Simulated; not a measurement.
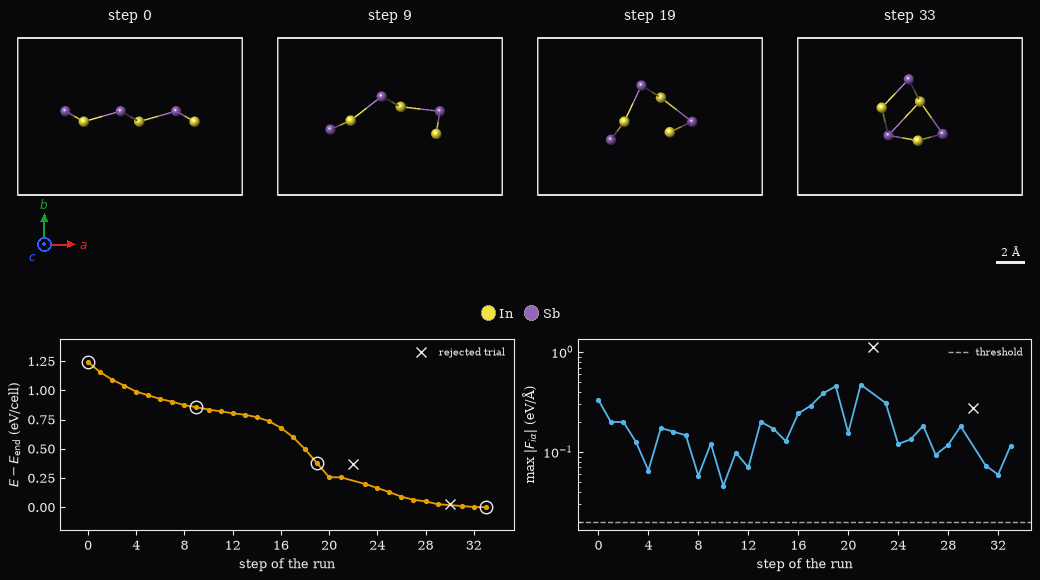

Frames of a relaxation of a wire of composition InSb, marked on the history of the run. A ball-and-stick model of the cell of the calculation, with the vacuum cut short, seen along the c axis.

Case: zigzag ribbon, 3 formula units a period, edge spins parallel.

The calculation used DFT PBE, scalar-relativistic, plane waves, PAW. Set-up: plane-wave cutoff 420 eV; k-point mesh 1 × 1 × 12; occupations gaussian; smearing width 0.05 eV; collinear spin; cell relaxed at fixed a, b, alpha, beta, gamma; force threshold 0.02 eV/Å; at most 45 steps.

**What happens along the run?**

The run was cut off at its time limit before the relaxation converged, so the last structure is only a point on the way. The atom that moves furthest relative to the centre of the atoms is an In atom (4.37 Å). Largest moves by element: In 4.37 Å, Sb 3.62 Å. Along the periodic axis the drawn cell goes c 4.677 → 4.370 Å (−6.5 %). Among the contacts that change: In–Sb 9.765 → 3.087 Å, In–Sb 5.454 → 3.385 Å, In–Sb 2.806 → 3.023 Å, In–Sb 2.806 → 2.896 Å. New near contacts form, among them: In–Sb (9.77 → 3.09 Å). Among the angles between lasting bonds that change: In–Sb–In 112.9° → 77.0°, In–Sb–In 112.9° → 92.6°, Sb–In–Sb 112.9° → 92.6°. Over 31 accepted moves (33 points after the start) the energy falls by 1.243 eV per cell of the calculation. The largest force component goes from 0.33 to 0.12 eV/Å. The line search rejected the trial steps at points 22, 30 of the run, counted from 0. The program noted that the starting moments weren't kept. Cost: 22 min on 4 threads of Arm Neoverse V2 (shared host), peak memory 2.2 GiB. From step 0 to 9: an In atom moves most (1.61 Å), energy −0.387 eV per cell of the calculation. From step 9 to 19: an In atom moves most (1.94 Å), energy −0.479 eV per cell of the calculation. From step 19 to 33: a Sb atom moves most (1.32 Å), energy −0.377 eV per cell of the calculation.

```json
{"step": "0", "E − E(0), meV/atom": "0.00", "largest force component, eV/Å": "0.3311", "note": ""}
{"step": "1", "E − E(0), meV/atom": "-14.49", "largest force component, eV/Å": "0.1994", "note": ""}
{"step": "2", "E − E(0), meV/atom": "-25.10", "largest force component, eV/Å": "0.1997", "note": ""}
{"step": "3", "E − E(0), meV/atom": "-33.67", "largest force component, eV/Å": "0.1267", "note": ""}
{"step": "4", "E − E(0), meV/atom": "-42.25", "largest force component, eV/Å": "0.0652", "note": ""}
{"step": "5", "E − E(0), meV/atom": "-47.50", "largest force component, eV/Å": "0.1738", "note": ""}
{"step": "6", "E − E(0), meV/atom": "-52.79", "largest force component, eV/Å": "0.1596", "note": ""}
{"step": "7", "E − E(0), meV/atom": "-56.67", "largest force component, eV/Å": "0.1469", "note": ""}
{"step": "8", "E − E(0), meV/atom": "-61.64", "largest force component, eV/Å": "0.0577", "note": ""}
{"step": "9", "E − E(0), meV/atom": "-64.48", "largest force component, eV/Å": "0.1212", "note": ""}
{"step": "10", "E − E(0), meV/atom": "-67.90", "largest force component, eV/Å": "0.0457", "note": ""}
{"step": "11", "E − E(0), meV/atom": "-70.32", "largest force component, eV/Å": "0.0985", "note": ""}
{"step": "12", "E − E(0), meV/atom": "-73.12", "largest force component, eV/Å": "0.0700", "note": ""}
{"step": "14", "E − E(0), meV/atom": "-78.73", "largest force component, eV/Å": "0.1710", "note": ""}
{"step": "15", "E − E(0), meV/atom": "-84.25", "largest force component, eV/Å": "0.1282", "note": ""}
{"step": "16", "E − E(0), meV/atom": "-93.82", "largest force component, eV/Å": "0.2428", "note": ""}
{"step": "17", "E − E(0), meV/atom": "-107.05", "largest force component, eV/Å": "0.2907", "note": ""}
{"step": "18", "E − E(0), meV/atom": "-124.31", "largest force component, eV/Å": "0.3868", "note": ""}
{"step": "20", "E − E(0), meV/atom": "-164.24", "largest force component, eV/Å": "0.1557", "note": ""}
{"step": "21", "E − E(0), meV/atom": "-164.62", "largest force component, eV/Å": "0.4728", "note": ""}
{"step": "22", "E − E(0), meV/atom": "-145.90", "largest force component, eV/Å": "1.1127", "note": "rejected"}
{"step": "23", "E − E(0), meV/atom": "-174.00", "largest force component, eV/Å": "0.3088", "note": ""}
{"step": "25", "E − E(0), meV/atom": "-185.51", "largest force component, eV/Å": "0.1338", "note": ""}
{"step": "26", "E − E(0), meV/atom": "-192.11", "largest force component, eV/Å": "0.1829", "note": ""}
{"step": "27", "E − E(0), meV/atom": "-196.43", "largest force component, eV/Å": "0.0935", "note": ""}
{"step": "28", "E − E(0), meV/atom": "-198.79", "largest force component, eV/Å": "0.1179", "note": ""}
{"step": "29", "E − E(0), meV/atom": "-202.74", "largest force component, eV/Å": "0.1809", "note": ""}
{"step": "31", "E − E(0), meV/atom": "-205.40", "largest force component, eV/Å": "0.0730", "note": ""}
{"step": "32", "E − E(0), meV/atom": "-206.70", "largest force component, eV/Å": "0.0594", "note": ""}
{"step": "33", "E − E(0), meV/atom": "-207.13", "largest force component, eV/Å": "0.1159", "note": ""}
```
